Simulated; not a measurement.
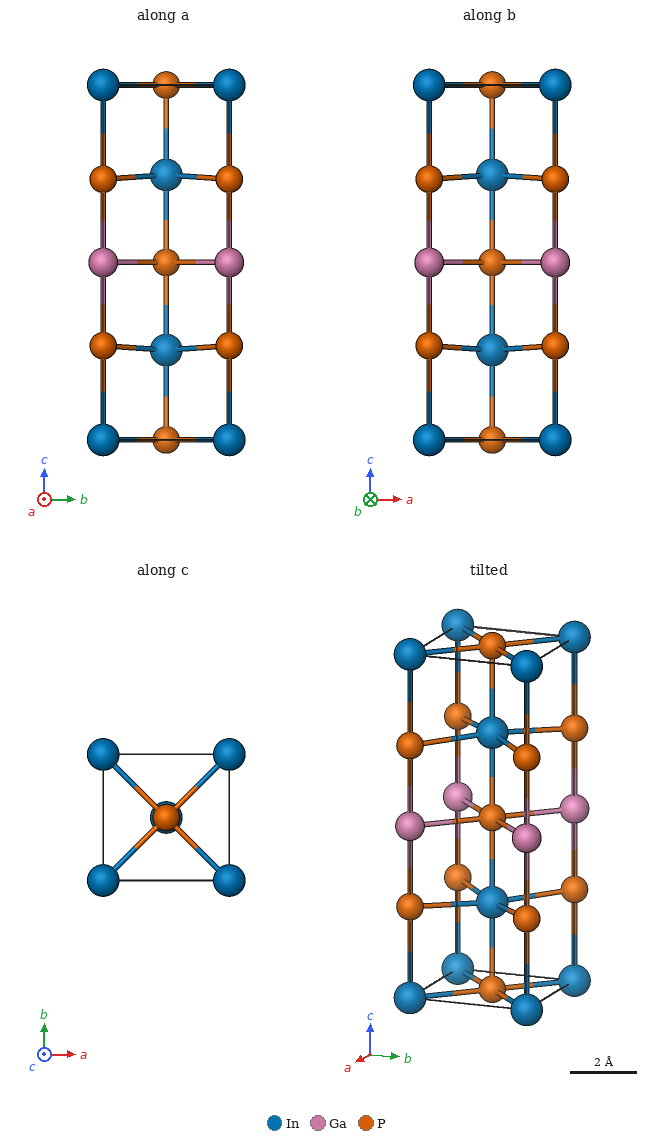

Drawn in the ball-and-stick manner and seen along the a axis, along the b axis, along the c axis and slightly off an axis. The frame is the conventional unit cell; atoms at its boundary are shown with their periodic copies.

Lattice parameters: a = 3.8665 Å, b = 3.8665 Å, c = 10.8854 Å, α = 90.000°, β = 90.000°, γ = 90.000°.

### Give the atomic positions as a CIF with its space group and independent sites, with free fractional coordinates to two decimals.

```cif
data_structure
_symmetry_space_group_name_H-M 'P 4/m m m'
_symmetry_Int_Tables_number 123
_cell_length_a 3.8665
_cell_length_b 3.8665
_cell_length_c 10.8854
_cell_angle_alpha 90.000
_cell_angle_beta 90.000
_cell_angle_gamma 90.000
_cell_volume 162.74
loop_
_atom_site_label
_atom_site_type_symbol
_atom_site_symmetry_multiplicity
_atom_site_Wyckoff_symbol
_atom_site_fract_x
_atom_site_fract_y
_atom_site_fract_z
_atom_site_occupancy
In1 In 1 a 0.00 0.00 0.00 1
In2 In 2 h 0.50 0.50 0.25 1
Ga1 Ga 1 b 0.00 0.00 0.50 1
P1 P 2 g 0.00 0.00 0.27 1
P2 P 1 d 0.50 0.50 0.50 1
P3 P 1 c 0.50 0.50 0.00 1
```

Starting structure: a structure type filled with these elements by a generator (whether the compound takes this form wasn't checked). Atoms and cell were optimised with DFT PBE, scalar-relativistic, plane waves, PAW.

Time and hardware: the PBE cell relaxation behind this (8 atoms in its input) needed 3.9 min of wall time on one thread of Intel Xeon at 2.7 GHz, with a peak memory of 0.66 GiB. Command: `dft run input.yaml --threads 1 --pin off --max-ram 2560MiB --backend cpu --events-out ev --progress --plain --runs-dir out`. The host was shared, so the time is rough. The program was a development build.
